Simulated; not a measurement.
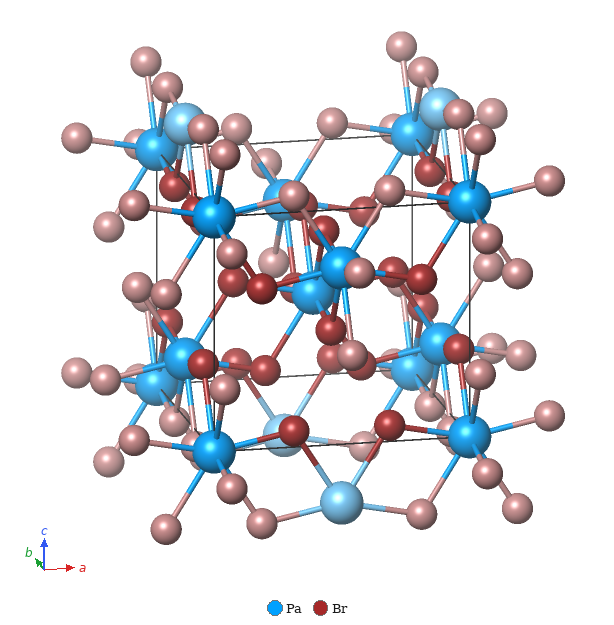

Shown here is a ball-and-stick view of the crystal, taken slightly off an axis. Lines trace the edges of the conventional unit cell. Neighbours across the faces are drawn wherever a bond reaches them, in fainter colours.

PaBr₄, space group I4_1/amd (No. 141), a = 8.913 Å, b = 8.913 Å, c = 8.289 Å, α = 90.00°, β = 90.00°, γ = 90.00°. The model was built from a structure type known for this compound. Earlier steps of the study may have refined or changed the cell and positions. A calculation with the program used it as input.

This one geometry was computed with an electronic-structure code (DFT, plane waves, PAW) at three levels of theory: PBE, PBE with spin-orbit coupling and r2SCAN.

Question: How does the band gap change with the level of theory?

Answer: PBE: a metal; PBE with spin-orbit coupling: a gap of 0.16 eV on the k-mesh; r2SCAN: a gap of 0.66 eV on the k-mesh.

Question: Collect the results in a table.

Answer:
| level | cutoff (eV) | k-mesh of the run's cell | gap (eV) | pressure (GPa) | absolute moment (μB/atom) |
| --- | --- | --- | --- | --- | --- |
| PBE | 420 | 4×4×4 | metal | 0.0 | 0.24 |
| PBE with spin-orbit coupling | 420 | 4×4×4 | 0.16 | 0.0 | 0.21 |
| r2SCAN | 500 | 4×4×4 | 0.66 | -0.5 | 0.25 |

Gaps are taken on the k-mesh, the band path or extra points of each run.

Run times: 3 timed runs behind this (inputs of 10 atoms) needed 45 s to 3.6 min of wall time each, on 4 threads of Arm Neoverse V1. Among them: r2SCAN single point, 45 s; PBE single point with spin-orbit coupling, 3.6 min. This isn't a like-for-like benchmark. The hosts were shared, and the program was a development build.
